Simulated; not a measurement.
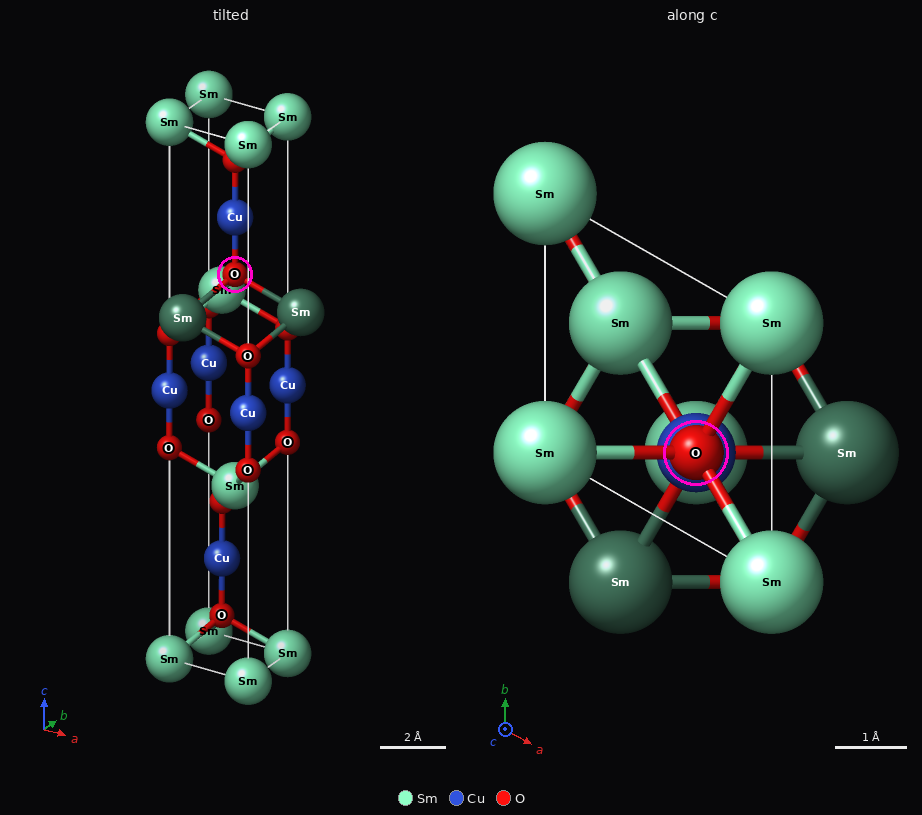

Ball-and-stick representation of a periodic structure, projected slightly off an axis and along the c axis. One drawn cell (a repeat of the simulation cell) is framed, with atoms on its boundary repeated. The neighbours of the ringed atom that lie outside the box are added in fainter colours.

Cell dimensions are a = 3.71 Å, b = 3.68 Å, c = 17.08 Å, α = 90.00°, β = 90.02°, γ = 119.75°.

Bonding distances used: Cu–O up to 2.29 Å, O–Sm up to 2.98 Å (cut-off distances).

The composition is SmCuO2.

Q: What are the neighbours of Cu?

A: Each Cu has two O in a linear arrangement at about 1.8 Å.

Q: Give the element and the coordination of the marked atom.

A: It is an oxygen atom, bonded to three Sm and one Cu in a distorted tetrahedral arrangement (about 2.4 Å to Sm, 1.8 Å to Cu).

Q: Describe the bonded network.

A: The bonds build a three-dimensional framework.

Q: If the small displacements are ignored, what structure is it?

A: Strictly the space group is C2/m (No. 12, within 0.01 Å). It is a distorted form of a rhombohedral (trigonal R) structure, space group R-3m (No. 166) within 0.25 Å: delafossite (3R) type.

It goes back to a structure type known for this compound. It was relaxed at fixed volume with the program, DFT PBE+U, scalar-relativistic, plane waves, PAW.

A run of the PBE+U fixed-volume relaxation behind this (4 atoms in its input) needed 6.5 min of wall time on 2 threads of Arm Neoverse N1, with a peak memory of 1.2 GiB. Command: `dft run input.yaml --threads 2 --pin off --max-ram 2662MiB --backend cpu --events-out ev --progress --plain --runs-dir out`. The host was shared, and the program was a development build.
